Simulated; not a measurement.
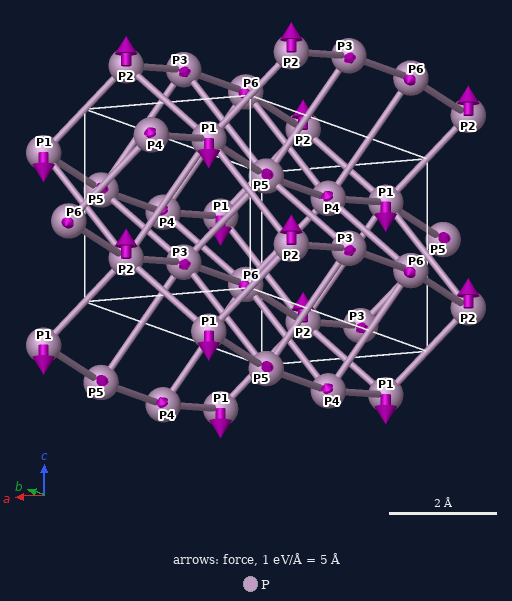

Starting geometry of crystalline P (a generated structure, set up in Pmma) with the computed forces as purple arrows. Style: ball-and-stick. Shown: the cell of the calculation, from a free direction.

Computed with DFT PBE, scalar-relativistic, plane waves, PAW. Set-up: plane-wave cutoff 420 eV; k-point mesh 12 × 6 × 10; occupations gaussian; smearing width 0.1 eV; no spin polarisation; cell and atoms relaxed; force threshold 0.01 eV/Å; at most 80 steps.

### Is this structure relaxed? If not, where do the atoms go?

It isn't relaxed: the largest force vector, on P atoms, is 0.11 eV/Å. The final displacements follow the starting forces only in part (cosine between the two patterns 0.65). The largest moves relative to the cell, 0.098 Å, are those of P3, P4, P5 and P6. P6 goes along [0 1 −3]. The drawn cell changes as follows: a 3.431 → 3.447 Å (+0.5 %), b 7.592 → 7.409 Å (−2.4 %), c 3.655 → 3.510 Å (−4.0 %); the volume changes by −5.8 %. Near-neighbour distances that change, for instance: P3–P5 2.752 → 2.569 Å, P3–P6 2.662 → 2.487 Å, P1–P2 2.738 → 2.615 Å, P3–P5 (another image) 2.281 → 2.355 Å. Bond angles that change, for instance: P3–P2–P6 165.4° → 171.6°, P4–P6–P4 97.5° → 94.1°, P2–P6–P3 172.7° → 175.8°. The space group stays Pmma (No. 51). After 7 accepted moves (11 points after the start) the energy has fallen by 4.0 meV per atom. The largest force component goes from 0.11 to 0.0014 eV/Å. Pressure: −0.05 GPa at the start and 0.01 GPa at the end. The line search rejected the trial steps at points 4, 7, 9 of the run, counted from 0. At 1 point the geometry stayed and the basis and grid were re-selected for the new cell (energy shift of 0.1 meV per atom at most each time). Cost: 7.6 min on 1 thread of Intel(R) Xeon(R) Processor @ 2.50GHz (Skylake/Cascade Lake) (shared host), peak memory 0.57 GiB.
